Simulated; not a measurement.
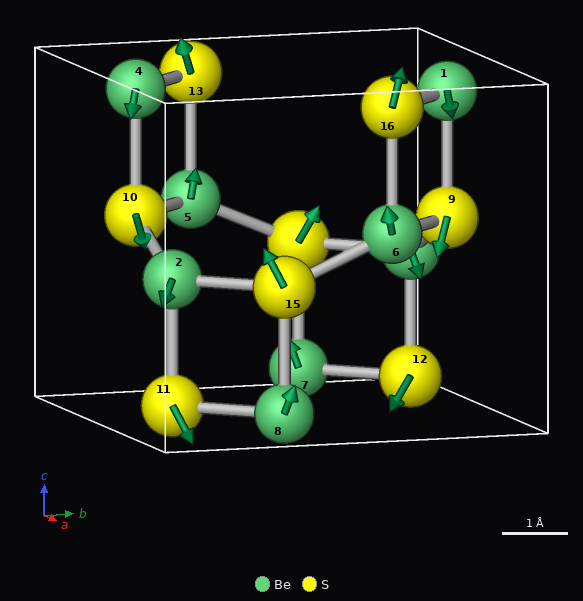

This is a relaxation of a crystal of BeS (a generated structure, set up in P4_2/ncm) (coarse preliminary run). The starting structure is drawn; green arrows show the displacements (the part carried along by the change of the cell is left out), magnified 3 times.

Style: ball-and-stick. Shown: the cell of the calculation, slightly off an axis.

The calculation used an electronic-structure code, DFT PBE, scalar-relativistic, plane waves, PAW. Set-up: plane-wave cutoff 420 eV; k-point mesh 4 × 4 × 4; occupations gaussian; smearing width 0.1 eV; no spin polarisation; cell and atoms relaxed; force threshold 0.04 eV/Å; at most 70 steps.

Question: What happened in the run?

Answer: The largest moves relative to the cell, 0.23 Å, are those of S atoms. Largest moves by element: S 0.23 Å, Be 0.17 Å. Cell: a = b 6.267 → 6.896 Å (+10.0 %), c 5.473 → 5.720 Å (+4.5 %). Volume +26.5 %. Among the contacts that change: S–S 2.499 → 2.993 Å, S–S 2.767 → 3.105 Å, Be–S 1.922 → 2.125 Å, Be–S 1.933 → 2.099 Å. Among the angles between lasting bonds that change: S–Be–S 81.1° → 89.5°, Be–S–Be 130.5° → 138.9°, S–Be–S 130.5° → 123.2°. The space group stays P4_2/ncm (No. 138). The energy falls by 7.031 eV per cell of the calculation in 5 accepted moves (7 points after the start). The largest force component goes from 1.9 to 0.00045 eV/Å. The pressure goes from 34.14 to 0.07 GPa. The line search rejected the trial step at point 3 of the run, counted from 0. At 1 point the geometry stayed and the basis and grid were re-selected for the new cell (energy shift of 15.0 meV per cell of the calculation at most each time).

The PBE cell relaxation behind this (16 atoms in its input) took 2.2 min of wall time on one thread of Arm Neoverse V1, with a peak memory of 0.52 GiB. The command was `dft run input.yaml --threads 1 --pin off --max-ram 2560MiB --backend cpu --events-out ev --progress --plain --runs-dir out`. The host was shared, so the time is rough. The program was a development build.
